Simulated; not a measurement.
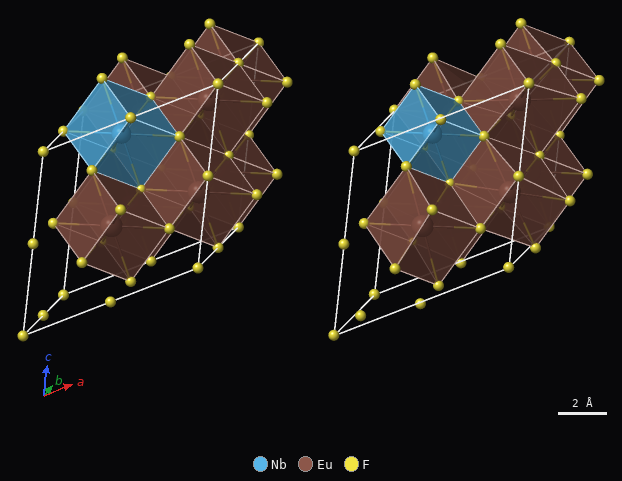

Two geometries of a defect cell of composition Eu₇NbF₁₆, drawn at one scale. One is the start of a relaxation, the other its converged end. The picture is a polyhedral view of the cell of the calculation (origin shifted), seen slightly off an axis.

Theory: DFT r2SCAN, scalar-relativistic, plane waves, PAW. (plane-wave cutoff 500 eV; k-point mesh 3 × 3 × 3; occupations gaussian; smearing width 0.05 eV; collinear spin; atoms relaxed in a fixed cell; force threshold 0.03 eV/Å; at most 40 steps)

Q: Which one is relaxed?

A: The right one is the relaxed one. The energy falls by 0.500 eV per cell of the calculation in 7 accepted moves (9 points after the start). The largest force component goes from 0.26 to 0.0084 eV/Å. The line search rejected the trial steps at points 4, 6 of the run, counted from 0. The largest moves, 0.28 Å, are those of F atoms. Eu and Nb stay in place. The lattice vectors keep their values. Among the contacts that change: F–Nb 2.515 → 2.237 Å, Eu–F 2.515 → 2.620 Å, Eu–F 2.515 → 2.488 Å, Eu–F 2.515 → 2.524 Å. Bond angles that change, for instance: Eu–F–Eu 109.5° → 103.2°, Nb–F–Eu 109.5° → 115.2°.

Limits of the set-up: the periodic images lie only 8.2 Å apart, so the values are limited by the cell's size; 4f states are treated without a Hubbard U.

Run time: the r2SCAN relaxation behind this (24 atoms in its input) took 2.2 min (wall time) on 8 threads of Intel Xeon Platinum 8488C (Sapphire Rapids), with a peak memory of 3.4 GiB. Command: `dft run input.yaml --threads 8 --pin off --max-ram 14336MiB --backend cpu --events-out ev --progress --plain --runs-dir out`. The host was shared, so the time is rough. The program was a development build.
